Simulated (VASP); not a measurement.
**Energy of GaN along a strain of the cell**

System: GaN (I-4m2, 2 atoms in the cell).
Method: DFT, PBE, plane waves, PAW (VASP 6.6.1).

The 6 runs differ only in the geometry, by a strain of the cell at fixed fractional positions. Against run 3, the strain is εzz = η. The structure was built on a prototype by a generator. The geometry comes from this level: r2SCAN (a point of a series of strains).

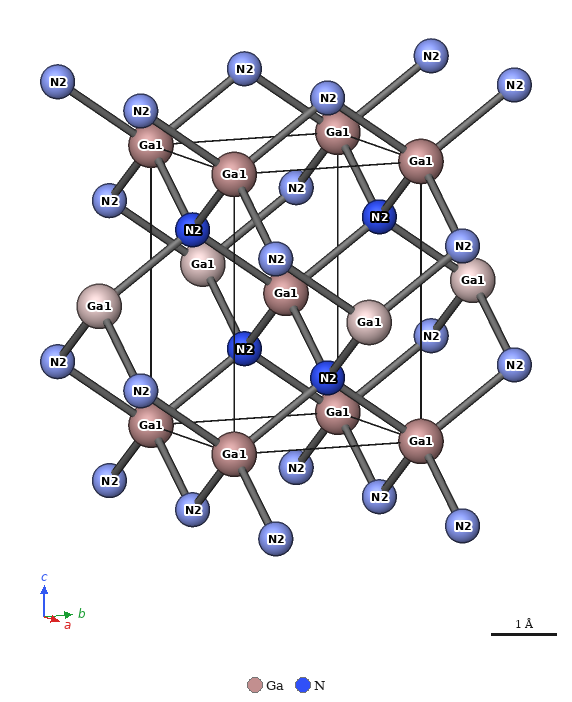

Figure 1. The structure of run 3 (ball-and-stick view of the cell 2 times as large as that of the calculation, set on its symmetry axes, seen slightly off an axis; neighbours outside the cell are drawn fainter; atoms are numbered from 1 in the order of the input).

## INCAR of run 3
```
ENCUT = 520.000000
SIGMA = 0.020000
EDIFF = 1.00e-07
GGA = PE
PREC = Accurate
IBRION = -1
ISIF = 2
ISMEAR = -1
NBANDS = 16
NELM = 120
NSW = 0
LASPH = .TRUE.
LCHARG = .FALSE.
LWAVE = .FALSE.
LREAL = .FALSE.
```

## KPOINTS of run 3
```
KPOINTS created by Atomic Simulation Environment
0
Gamma
10 10 10
0 0 0
```

## KPOINTS_OPT of run 3
```
special points
6
Reciprocal
0.0000000000 0.0000000000 0.0000000000 1
-0.5000000000 -0.5000000000 0.0000000000 1
-0.3750000000 -0.3750000000 0.2500000000 1
-0.3750000000 0.0000000000 0.3750000000 1
0.0000000000 0.0000000000 0.5000000000 1
-0.5000000000 -0.2500000000 0.2500000000 1
```

## POSCAR of run 3
```
Ga N
 1.0000000000000000
     0.0000000000000000    2.2489525411000000    2.2039734903000001
     2.2489525411000000    0.0000000000000000    2.2039734903000001
     2.2489525411000000    2.2489525411000000    0.0000000000000000
 Ga  N
   1   1
Cartesian
  0.0000000000000000  0.0000000000000000  0.0000000000000000
  1.1244762705500000  1.1244762705500000  1.1019867451500001
```

Command:
```bash
mpirun -np 1 vasp_std
```

Lattice vectors (Å) and fractional positions of run 3:
```
   0.000000    2.248953    2.203973
   2.248953    0.000000    2.203973
   2.248953    2.248953    0.000000
Ga  0.000000  0.000000  0.000000
N   0.250000  0.250000  0.250000
```

Run 4 differs from it as follows:
```diff
-     0.0000000000000000    2.2489525411000000    2.2039734903000001
-     2.2489525411000000    0.0000000000000000    2.2039734903000001
+     0.0000000000000000    2.2489525411000000    2.2264630156999998
+     2.2489525411000000    0.0000000000000000    2.2264630156999998
-  1.1244762705500000  1.1244762705500000  1.1019867451500001
+  1.1244762705500000  1.1244762705500000  1.1132315078499999
```

## Results, with one run withheld

```tsv
run	strain parameter η (%)	free energy per atom, from the lowest run given (meV)	pressure (GPa)
1	−2.0408	38.91	14.89
2	−1.0204	27.31	12.59
3	0.0000	17.77	10.38
4	1.0204	?	?
5	2.0408	4.79	6.25
6	5.1020	0.00	0.72
```

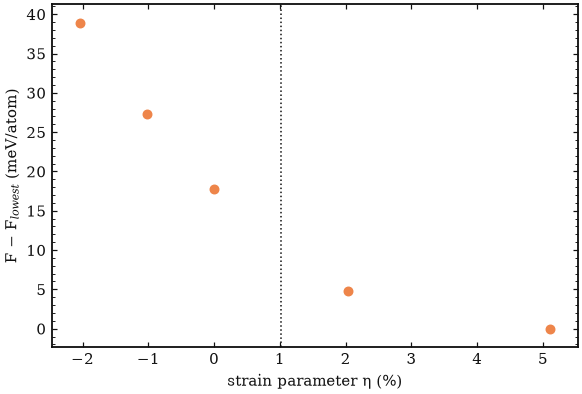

Figure 2. Free energy per atom of the runs given; the dotted line marks run 4.

Estimate the energy of run 4 from the others.

A cubic polynomial in the coordinate, fitted to the 5 runs given, misses them by under 0.01 meV per atom. With x = η − 0.8163, it reads F = 11.617 − 6.7504 x + 0.96565 x² − 0.0053742 x³ (meV per atom). At run 4 it gives 10.28 meV per atom, and the run itself gives 10.28. The fit has its minimum at η = 4.4200 %.

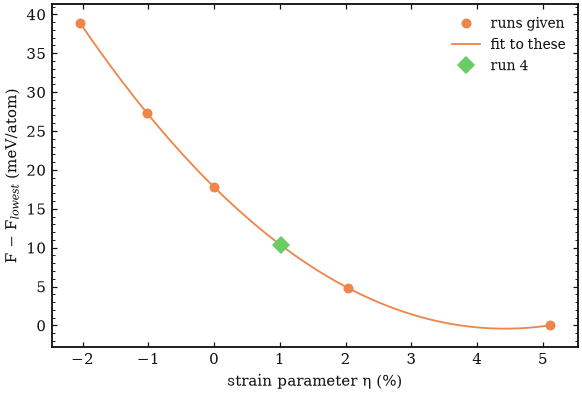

Figure 3. The fit and the withheld run.

## OSZICAR and lines of OUTCAR (run 4)
```
N       E                     dE             d eps       ncg     rms          rms(c)
DAV:   1     0.796406496551E+02    0.79641E+02   -0.95010E+03  3696   0.203E+03
DAV:   2    -0.859226449554E+01   -0.88233E+02   -0.82477E+02  3704   0.325E+02
DAV:   3    -0.140911441931E+02   -0.54989E+01   -0.54770E+01  3840   0.689E+01
DAV:   4    -0.141534328904E+02   -0.62289E-01   -0.62280E-01  4144   0.776E+00
DAV:   5    -0.141542050139E+02   -0.77212E-03   -0.77212E-03  3904   0.774E-01    0.778E+00
DAV:   6    -0.121246890834E+02    0.20295E+01   -0.48886E+00  4928   0.402E+01    0.268E+00
DAV:   7    -0.121347695036E+02   -0.10080E-01   -0.32908E-01  3608   0.654E+00    0.178E+00
DAV:   8    -0.121310924766E+02    0.36770E-02   -0.55143E-02  3776   0.330E+00    0.769E-01
DAV:   9    -0.121270048760E+02    0.40876E-02   -0.14508E-02  4992   0.280E+00    0.192E-01
DAV:  10    -0.121273394898E+02   -0.33461E-03   -0.15519E-03  3896   0.559E-01    0.908E-02
DAV:  11    -0.121272405699E+02    0.98920E-04   -0.29034E-04  4816   0.255E-01    0.963E-03
DAV:  12    -0.121272458545E+02   -0.52846E-05   -0.30080E-05  3832   0.532E-02    0.113E-02
DAV:  13    -0.121272456030E+02    0.25156E-06   -0.78926E-07  4072   0.150E-02    0.335E-03
DAV:  14    -0.121272455268E+02    0.76148E-07   -0.53109E-08  3024   0.297E-03
   1 F= -.12127246E+02 E0= -.12127246E+02  d E =-.172094E-12
       N       E                     dE             ncg
DAV:   1     0.251244197296E+04   -0.39521E+04      208
DAV:   2     0.195636544312E+04   -0.55608E+03      224
DAV:   3     0.192185375333E+04   -0.34512E+02      208
DAV:   4     0.192149229772E+04   -0.36146E+00      272
DAV:   5     0.192148815769E+04   -0.41400E-02      208
DAV:   6     0.192148799237E+04   -0.16532E-03      312
DAV:   7     0.192148799130E+04   -0.10786E-05      232
DAV:   8     0.192148799126E+04   -0.33715E-07      232
[... from OUTCAR:]
   NELECT =      18.0000    total number of electrons
 E-fermi :   5.9417
  free  energy   TOTEN  =       -12.1272455268 eV
  energy  without entropy=      -12.1272455268  energy(sigma->0) =      -12.12724553
```

Timing: 6 timed runs behind this (PBE single point; inputs of 2 atoms) took 18 to 24 s of wall time each (median 19 s), on one MPI rank of Intel Xeon Platinum 8488C. The hosts were shared with other jobs.
